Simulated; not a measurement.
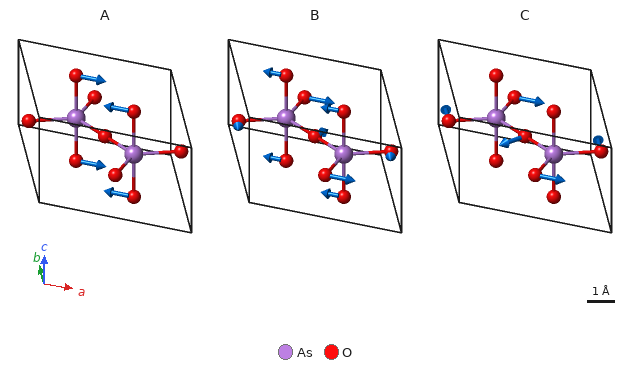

Modes of a crystal of As2O5 (a generated structure), space group P6/mmm (No. 191), at the zone centre (one member of each degenerate set). Displacements are drawn as blue arrows; their common scale and sign are arbitrary. Style: ball-and-stick. Shown: the cell of the calculation, from a free direction.

Theory: DFT PBE, scalar-relativistic, plane waves, PAW.

The frequencies depend somewhat on the k-mesh and the smearing.

Q: Which are infrared-active and which Raman-active?

A: A is E₂g, Raman-active by symmetry (54 cm⁻¹). B is E₁u, infrared-active by symmetry (146i cm⁻¹). C is B₁u, silent by symmetry (neither infrared- nor Raman-active) (150i cm⁻¹). The crystal has a centre of inversion, so no mode is both. In a metal the free carriers screen the infrared response.

The PBE phonon run behind this took 8.8 min of wall time on one thread of Arm Neoverse V1, with a peak memory of 1.4 GiB. The host was shared with other jobs. The program was a development build.
